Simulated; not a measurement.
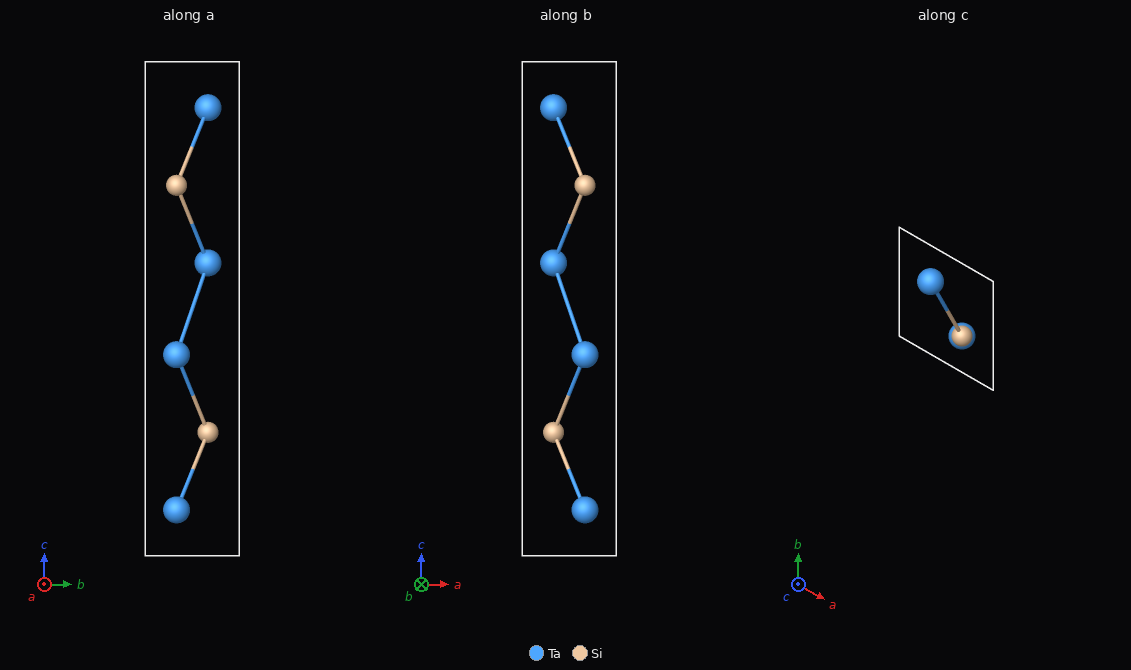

This ball-and-stick model is shown along the a axis, along the b axis and along the c axis. The frame is the conventional unit cell; atoms at its boundary are shown with their periodic copies.

Lattice parameters: a = 2.9566 Å, b = 2.9566 Å, c = 13.4202 Å, α = 90.000°, β = 90.000°, γ = 120.000°.

Question: Write down what is shown as a CIF in P1 with every atom of the cell, with free fractional coordinates to two decimals.

Answer:
```cif
data_structure
_symmetry_space_group_name_H-M 'P 1'
_symmetry_Int_Tables_number 1
_cell_length_a 2.9566
_cell_length_b 2.9566
_cell_length_c 13.4202
_cell_angle_alpha 90.000
_cell_angle_beta 90.000
_cell_angle_gamma 120.000
_cell_volume 101.59
loop_
_atom_site_label
_atom_site_type_symbol
_atom_site_fract_x
_atom_site_fract_y
_atom_site_fract_z
_atom_site_occupancy
Ta1 Ta 0.3333 0.6667 0.59 1
Ta2 Ta 0.6667 0.3333 0.09 1
Ta3 Ta 0.3333 0.6667 0.91 1
Ta4 Ta 0.6667 0.3333 0.41 1
Si1 Si 0.3333 0.6667 0.25 1
Si2 Si 0.6667 0.3333 0.75 1
```

The structure comes from a structure type filled with these elements by a generator (whether the compound takes this form wasn't checked). The structure drawn was relaxed with DFT PBE, scalar-relativistic, plane waves, PAW.

Timing: the PBE cell relaxation behind this (6 atoms in its input) took 36 s of wall time on one thread of Intel Xeon 6975P-C (Granite Rapids), with a peak memory of 0.49 GiB. The command was `dft run input.yaml --threads 1 --pin off --max-ram 2560MiB --backend cpu --events-out ev --progress --plain --runs-dir out`. The host was shared, so the time is rough. The program was a development build.
